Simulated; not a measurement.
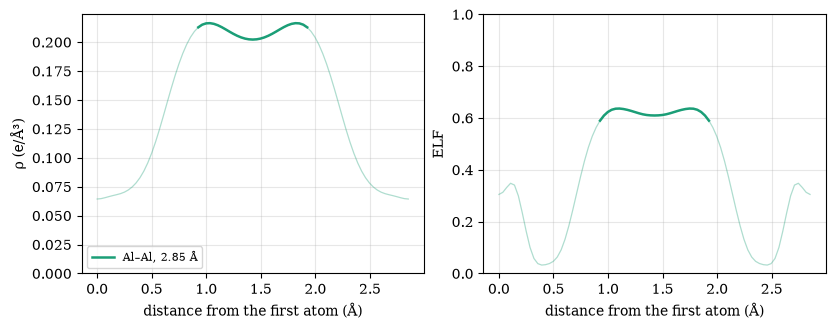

*Al. Valence pseudo-density and ELF along straight lines between neighbouring atoms. Thin, pale parts lie inside the atomic spheres.*

Space group P6₃/mmc (the run itself found C2/c); a structure generated by program, which may or may not match a known phase.

Level of theory: DFT PBE, scalar-relativistic, plane waves, PAW.

In a PAW calculation such maps are meaningful between the atoms, not at the nuclei.

**What can be read from the curves?**

Al–Al (2.85 Å): ρ at the midpoint is about 0.2 e/Å³; the ELF peaks at about 0.65 between the atoms.

Run time: the PBE single point behind this (2 atoms in its input) took 68 s (wall time) on one thread of Arm Neoverse V1, with a peak memory of 0.87 GiB. The host was shared, so the time is rough. The program was a development build.
